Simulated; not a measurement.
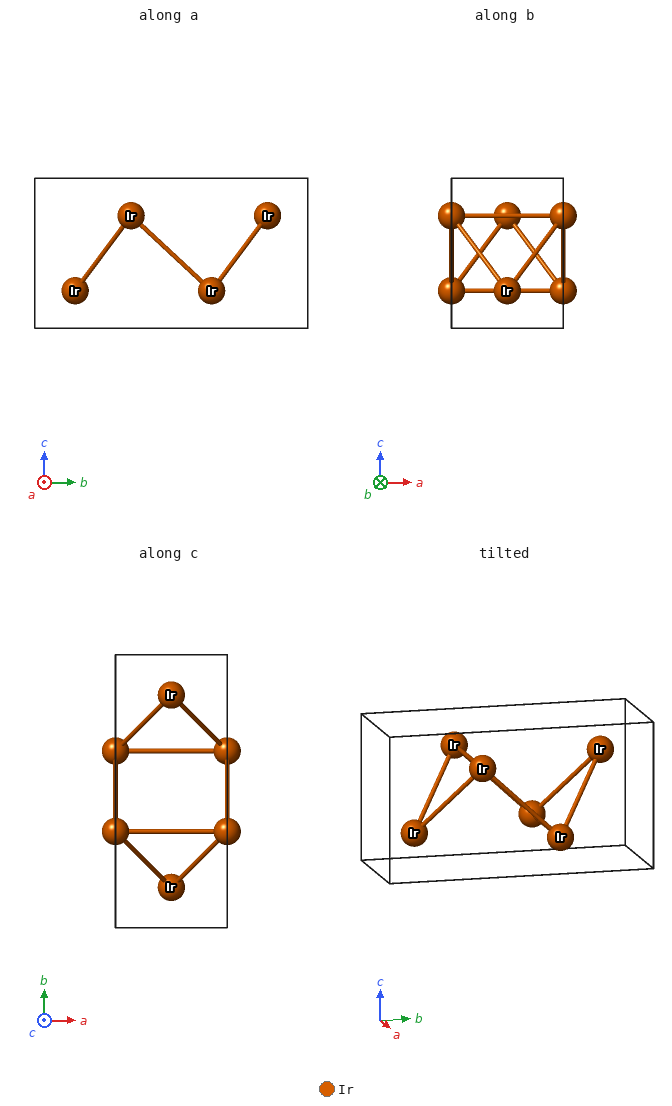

We look at a ball-and-stick model of the crystal along the a axis, along the b axis, along the c axis and slightly off an axis. The conventional unit cell is drawn as a box.

Lattice parameters: a = 2.681 Å, b = 6.549 Å, c = 3.601 Å, α = 90.00°, β = 90.00°, γ = 90.00°. Put a along x and b in the xy plane.

> Record the structure as a POSCAR file, with free fractional coordinates to two decimals.

```
Ir
1.0
     2.681    0.000    0.000
     0.000    6.549    0.000
     0.000    0.000    3.601
Ir
4
Direct
  0.50 0.85 0.75
  0.00 0.65 0.25
  0.00 0.35 0.75
  0.50 0.15 0.25
```

The model was built from a structure type filled with this element by a generator (whether the element takes this form wasn't checked). Earlier steps of the study may have refined or changed the cell and positions. The program was used for an electronic-structure calculation on it.

The run behind this (2 atoms in its input) took 2.4 min of wall time on one thread of Intel Xeon Platinum 8259CL (Skylake/Cascade Lake). The host was shared, and the program was a development build.
